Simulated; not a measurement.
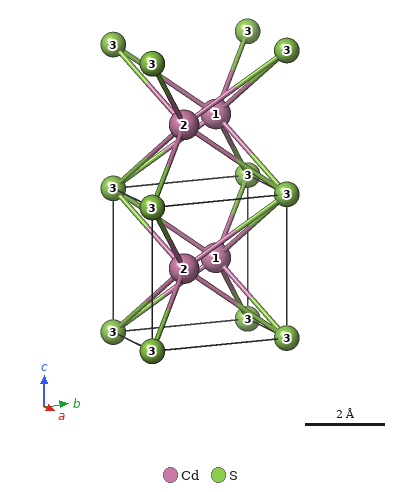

Figure 1. The input geometry (ball-and-stick view of the cell of the calculation, repeated 1 × 1 × 2, seen slightly off an axis; atoms are numbered from 1 in the order of the input).

**Single-point calculation, with input and output: Cd₂S**

Cd₂S (3 atoms in the cell), computed with DFT, r2SCAN, plane waves, norm-conserving potentials, no spin polarisation.

The structure was built on a prototype by a generator; it need not be a known phase. Figures and captions count atoms from 1; the log counts them from 0 in places.

**The input**
```yaml
crystal:
  lattice:
    - [4.6509089484, 0.0, 0.0]
    - [-2.3254544742, 4.0278053, 0.0]
    - [0.0, 0.0, 3.695896397]
  atoms:
    - { symbol: Cd, position: [0.3333333333, 0.6666666667, 0.5] }
    - { symbol: Cd, position: [0.6666666667, 0.3333333333, 0.5] }
    - { symbol: S, position: [0.0, 0.0, 0.0] }
basis:
  ecutwfc: 500
kpoints:
  mp_grid: { grid: [12, 12, 12] }
hamiltonian:
  xc: r2scan
  pseudopotentials: { kind: nc, accuracy: standard }
scf:
  occupations: { method: gaussian, width: 0.1 }
output:
  forces: true
  eigenvalues: true
  stress: true
```

Hardware: 1 thread of Intel Xeon (Sapphire Rapids), 192 GiB of memory available, shared host.

Run as:
```bash
dft run input.yaml --threads 1 --pin off --max-ram 2560MiB --backend cpu --events-out ev --progress --plain --runs-dir out
```

**What the program printed**
```
Warning: basis.ecutwfc = 500 eV is below the records' recommended 1387.780699 eV, and the density's cutoff is lower with it unless basis.ecutrho_ratio is high enough to keep the records' density cutoff: compare with a run at a higher cutoff
Warning: hamiltonian.xc reads the kinetic-energy density τ on the library's norm-conserving files, and those of Cd, S were made for PBE. This build holds files of Cd, S that were made for r²SCAN, which a deck under this functional can read where it names no table (hamiltonian.pseudopotentials.accuracy or source), types no xc_functional and has no exact exchange, max_exx_coeff or level of output.embedding that keeps them out. To compare such runs, type hamiltonian.pseudopotentials: {kind: paw, frozen_core: stored} on both or, where PAW refuses one, {kind: nc, accuracy: standard}
Engine: dft, x86_64-unknown-linux-gnu
Pseudopotentials: kind: nc
Pseudopotential: Cd, nc, valence charge 20, recommended cutoff 1387.780699 eV (normal), Cd.nc.paw (PseudoDojo's, or run here from an input of PseudoDojo's; its table is named by hamiltonian.pseudopotentials.accuracy)
Pseudopotential: S, nc, valence charge 6, recommended cutoff 770 eV (normal), S.nc.paw (PseudoDojo's, or run here from an input of PseudoDojo's; its table is named by hamiltonian.pseudopotentials.accuracy)
Functional definition: r2SCAN
  parameter k0 = 0.174
  parameter k1 = 0.065
  parameter a1 = 4.9479
  exchange = r2scan_x(k0 = k0, k1 = k1, a1 = a1)
  correlation = r2scan_c
Crystal: 3 atoms, lattice volume = 69.235 Å³
Basis set: ecut = 500 eV, 1783 PW (Γ), exchange–correlation on 144×144×108 points (64 copies of the dense FFT grid, shifted against one another)
Bands: 28, of which v1, the nominal top of the filled ones, is band 23 counted from 1 (22 counted from 0)
Symmetry: 24 space group operations
Space group: P6/mmm (ITA 191), of the structure as read, at distance tolerance 4.1e-5 Å
k-points: 133 of 1728
Non-local potential: Cd, projectors of the file, l = 0: 2, l = 1: 2, l = 2: 2
Non-local potential: S, projectors of the file, l = 0: 2, l = 1: 2, l = 2: 2
Initial density: superposition of atomic densities (chi_scale 0.1, normalization cell, long waves kept (reshape's long-wave potential 0.00 eV rms))
Initial wavefunctions: pseudopotential atomic-orbital guess
Functional: x = r2scan, c = r2scan; τ floored in thin density (d = 2e-4 eV/Å³)
SCF iter   1: F=—  HF=-9845.504978 eV  |F-HF|=—  |Δ(HF+E_count)|=         —  Δρ=2.36e-1  dr2=1.05e1  dr2_τ=1.34e2  ethr=3.10e-3  ⟨swp⟩=6.5  Hψ=17902  notcnv=0
preconditioner: auto → Kerker (q_TF=auto, 2.549 Å⁻¹)  [metal: Δε(μ)=0.011 eV  Ē_g=10.748 eV  σ=0.100 eV  W_gap=0.06  n_scr=20 (ndim 8)  ℏωp=24.4 eV  f_vac=0.002  D(μ)=1.34/eV (n_scr^D=8)]
SCF iter   2: F=—  HF=-9841.721935 eV  |F-HF|=—  |Δ(HF+E_count)|=    3.78e0  Δρ=1.03e-1  dr2=1.27e0  dr2_τ=4.23e0  ethr=3.10e-3  ⟨swp⟩=3.0  Hψ=8941  notcnv=0  defer=98
SCF iter   3: F=—  HF=-9841.799832 eV  |F-HF|=—  |Δ(HF+E_count)|=   7.79e-2  Δρ=2.23e-2  dr2=6.71e-2  dr2_τ=2.69e-1  ethr=2.75e-3  ⟨swp⟩=2.1  Hψ=8156  notcnv=0  defer=97
SCF iter   4: F=—  HF=-9841.867936 eV  |F-HF|=—  |Δ(HF+E_count)|=   6.81e-2  Δρ=2.82e-3  dr2=8.22e-3  dr2_τ=3.04e-3  ethr=1.46e-4  ⟨swp⟩=2.0  Hψ=7262  notcnv=0  defer=97
SCF iter   5: F=—  HF=-9841.868993 eV  |F-HF|=—  |Δ(HF+E_count)|=   1.06e-3  Δρ=1.11e-3  dr2=1.07e-3  dr2_τ=1.87e-4  ethr=1.79e-5  ⟨swp⟩=2.0  Hψ=5226  notcnv=0  defer=97
SCF iter   6: F=—  HF=-9841.869124 eV  |F-HF|=—  |Δ(HF+E_count)|=   1.31e-4  Δρ=3.47e-4  dr2=9.91e-5  dr2_τ=5.33e-5  ethr=2.33e-6  ⟨swp⟩=2.0  Hψ=5630  notcnv=0  defer=97
SCF iter   7: F=—  HF=-9841.869123 eV  |F-HF|=—  |Δ(HF+E_count)|=   9.61e-7  Δρ=9.75e-5  dr2=8.34e-6  dr2_τ=2.00e-6  ethr=2.15e-7  ⟨swp⟩=2.0  Hψ=5648  notcnv=0  defer=97
SCF iter   8: F=—  HF=-9841.869124 eV  |F-HF|=—  |Δ(HF+E_count)|=   1.59e-6  Δρ=2.94e-5  dr2=6.01e-7  dr2_τ=3.52e-7  ethr=1.81e-8  ⟨swp⟩=2.0  Hψ=6699  notcnv=0  defer=97
SCF iter   9: F=-9841.869124 eV  HF=-9841.869124 eV  |F-HF|=1.07e-9  |Δ(HF+E_count)|=   6.84e-8  Δρ=7.35e-6  dr2=1.93e-8  dr2_τ=1.95e-8  ethr=2.17e-10  ⟨swp⟩=11.8  Hψ=21122  notcnv=0
SCF 1 converged in 9 iterations: F = -9841.869124 eV  dr2 = 1.93e-8
```

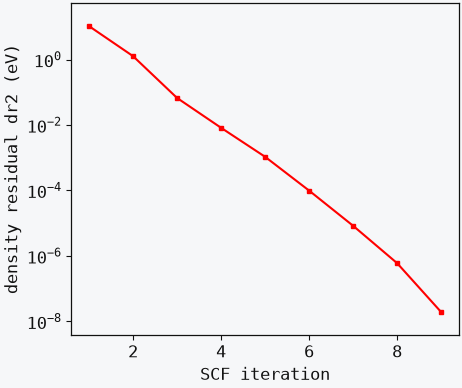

Figure 2. Convergence of the self-consistent field: density residual dr2 against the SCF iteration. The residual falls at every step.

```
SCF converged after 9 iterations
Free energy (F): -9841.869124 eV
Harris-Foulkes:  -9841.869124 eV  (|F-HF|=1.07e-9)
Internal energy: -9841.860516 eV  (E = F + TS)
E sigma→0 (E₀):  -9841.864820 eV
Entropy (-TS):   -0.008608 eV (-2.869 meV/atom)
Fermi energy:    10.620713 eV
--- Per-component energies (eV) ---
  E_band       = -1023.091279
  E_kinetic    = 3331.650893
  E_local      = -9681.671931  (includes V_loc(G=0)·N_el)
  E_nonlocal   = 298.887172
  E_hartree    = 3156.641332
  E_xc         = -1463.931188
  E_vxc        = -1380.569586  (∫ρ·V_xc dr)
  E_vtau       = 95.325689  (kinetic-family band-sum trace: ∫τ·v_τ [+ j·A + Jᵃ·Aᵃ] dr)
  E_ewald      = -5483.436794
  E_smearing   = -0.008608  (= −TS)
  E_closure    = -0.000000  (closes the sum)
  Σ components = -9841.869124   (vs F -9841.869124, Δ=0.00e0)
--- Forces (eV/Å), atoms counted from 1 ---
  atom   1  Cd     0.00000000     0.00000000     0.00000000
  atom   2  Cd     0.00000000    -0.00000000    -0.00000000
  atom   3  S      0.00000000    -0.00000000     0.00000000
  max |Σ_I F_I| component: 1.11e-16 eV/Å
--- Stress (GPa, compression-positive) ---
        0.076037      -0.000000       0.000000
       -0.000000       0.076037       0.000000
        0.000000       0.000000      -0.364986
  P = ⅓ Tr σ = -0.0710 GPa (-0.710 kbar)
--- Band table (eV; the first three rows and the last of 133) ---
  k-point 0: bands = ["-95.8030", "-95.4393", "-60.2487", "-60.2487", "-60.1789", "-60.1766", "-60.1766", "-60.1676", "-2.5962", "0.5408", "0.7112", "0.7112", "0.8071", "0.8071", "1.0123", "1.0123", "1.3426", "1.6894", "1.6894", "6.1152", "8.3100", "8.3100", "9.0955", "12.5132", "12.5132", "14.9586", "16.9790", "17.0366"]
  k-point 1: bands = ["-95.5144", "-95.4362", "-60.2442", "-60.2442", "-60.1809", "-60.1752", "-60.1752", "-60.1666", "-2.5630", "0.4620", "0.7694", "0.7694", "1.0232", "1.0232", "1.0995", "1.0995", "1.4448", "1.6621", "1.6621", "6.0606", "8.3529", "8.3529", "9.0643", "12.6035", "12.6035", "15.0108", "16.1727", "17.7898"]
  k-point 2: bands = ["-95.6493", "-95.4808", "-60.2450", "-60.2450", "-60.1802", "-60.1761", "-60.1761", "-60.1691", "-2.4679", "0.5640", "0.7250", "0.7250", "1.0034", "1.0034", "1.0156", "1.0156", "1.3688", "1.5922", "1.5922", "5.8559", "8.4296", "8.4296", "9.0466", "12.8509", "12.8509", "15.0845", "15.1129", "18.8152"]
  k-point 132: bands = ["-95.3655", "-95.3655", "-60.2497", "-60.2094", "-60.2094", "-60.1726", "-60.1726", "-60.1689", "-1.9942", "0.2308", "0.6931", "0.6931", "1.0552", "1.1400", "1.1400", "1.7066", "1.7066", "1.7577", "2.0755", "6.6068", "7.6482", "7.6482", "8.7033", "8.7033", "14.0889", "14.0889", "14.6626", "19.7319"]
```

**Results in brief**

| quantity | value |
| --- | --- |
| outcome | converged |
| space group (tolerance 0.01 Å) | P6/mmm (191) |
| electrons treated | 46 |
| free energy | −9841.8691 eV |
| Fermi energy | 10.621 eV |
| gap on the k-point mesh | none (metallic) |
| pressure | −0.07 GPa |
| largest force (length of the vector) | under 0.001 eV/Å |
| wall time | 22 s |
| peak memory | 0.57 GiB |

**Remarks**

Settings noted for this run: hamiltonian.pseudopotentials set to {"kind": "nc", "accuracy": "standard"}. These settings are looser than, or depart from, a standard set-up, so the numbers are not reference values for this system. Notes on the run: the cutoff is below the recommended one.
